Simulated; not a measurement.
System: MgO.

Calculation: relaxed lattice of one prototype by several density functionals, zero stress, symmetry kept, spin-unpolarised plane waves.

- prototype: CsCl
- atoms in cell: 2
- periodic directions: 3

Predict the volume per atom by functional. The cases: HSE06; PBE; LDA; PBEsol; r2SCAN.

The least value, 8.770 Å³, is that of LDA, and the largest, 9.409 Å³, that of PBE.

```
functional  volume per atom (Å³)  lattice constant a (Å)
     HSE06                 8.986                   2.619
       PBE                 9.409                   2.660
       LDA                 8.770                   2.598
    PBEsol                 9.132                   2.633
    r2SCAN                 9.027                   2.623
```

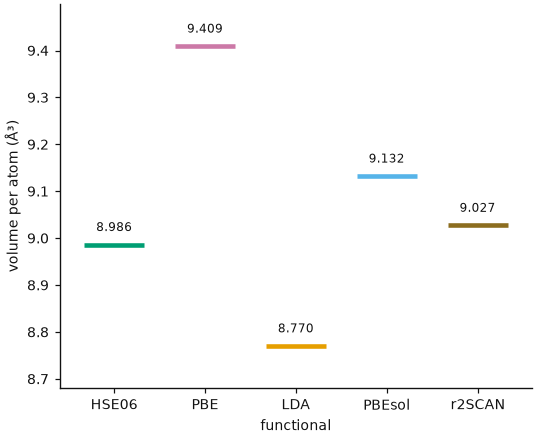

Cost: 5 timed runs behind this (inputs of 2 atoms) needed 2.8 to 17 s of wall time each (median 3.7 s), on 4 threads of Arm Neoverse N1. The hosts were shared with other jobs. The program was a development build.
